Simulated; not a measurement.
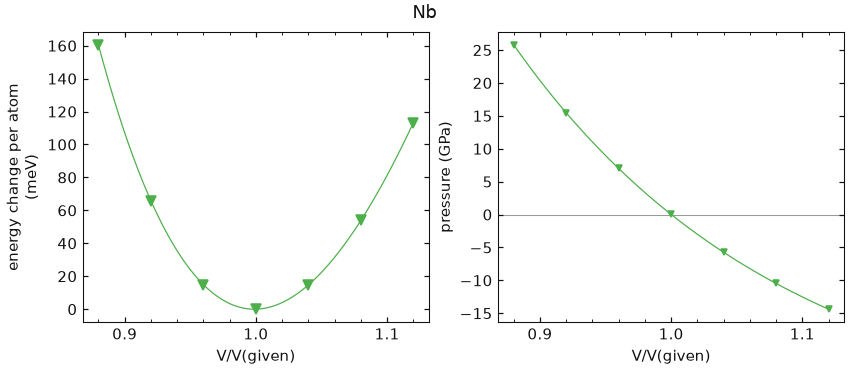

Figure. Energy change per atom and pressure against V/V(given) for Nb, space group P6/mmm (No. 191).

V(given) is 18.73 Å³/atom.

A third-order Birch–Murnaghan fit gives V0 = 18.71 Å³/atom, B0 = 159 GPa and B′ = 3.8. The energy change per atom is 160 meV at V/V(given) 0.88 and 113 meV at 1.12; the lowest computed point is at V/V(given) 1.00 (0 meV). The pressure falls from 25.79 GPa at V/V(given) 0.88 to −14.38 GPa at 1.12, and changes sign near 1.00.

Method: plane-wave DFT, scalar-relativistic PAW made under PBE with cores redone for the functional, no dispersion; the given relaxed cell is scaled uniformly, energy at zero smearing counts from the unscaled cell, pressure at the given Fermi-Dirac smearing is positive in compression. Level: revPBE, no spin polarisation.

wave cutoff 420 eV; smearing width 0.1 eV; k mesh 9×9×13.

Starting cell:
```xyz
3
Lattice="4.9036 0.0000 0.0000 -2.4518 4.2466 0.0000 0.0000 0.0000 2.6990" Properties=species:S:1:pos:R:3 pbc="T T T"
Nb    2.4518    4.2466    0.0000
Nb    0.0000    2.8311    1.3495
Nb    2.4518    1.4155    1.3495
```

One of the inputs:
```
crystal:
  lattice:
    - [4.8372848588, 0.0, 0.0]
    - [-2.4186424294, 4.189211573, 0.0]
    - [0.0, 0.0, 2.6625342651]
  atoms:
    - { symbol: Nb, position: [1.0, 1.0, 0.0] }
    - { symbol: Nb, position: [0.3333333333, 0.6666666667, 0.5] }
    - { symbol: Nb, position: [0.6666666667, 0.3333333333, 0.5] }
hamiltonian:
  xc: revpbe
  pseudopotentials:
    kind: paw
    paw:
      Nb: "pseudopotentials/Nb.paw"
basis:
  ecutwfc: 420
  fft_grid_basis: typed
kpoints:
  mp_grid: { grid: [9, 9, 13], shift: [0, 0, 0] }
magnetization:
  spin_polarized: false
scf:
  occupations: { method: fermi_dirac, width: 0.1 }
  lower_state_search: "off"
output:
  stress: true
```

Run as:
```bash
dft run input.yaml --threads 2 --pin off --max-ram 5120MiB --backend cpu --events-out ev --progress --plain --runs-dir out
```

Cost: 7 timed runs behind this (revPBE equation of state; inputs of 3 atoms) took 2.3 to 2.6 s of wall time each (median 2.5 s), on 2 threads of Arm Neoverse V1. The hosts were shared, so the times are rough. The program was a development build.
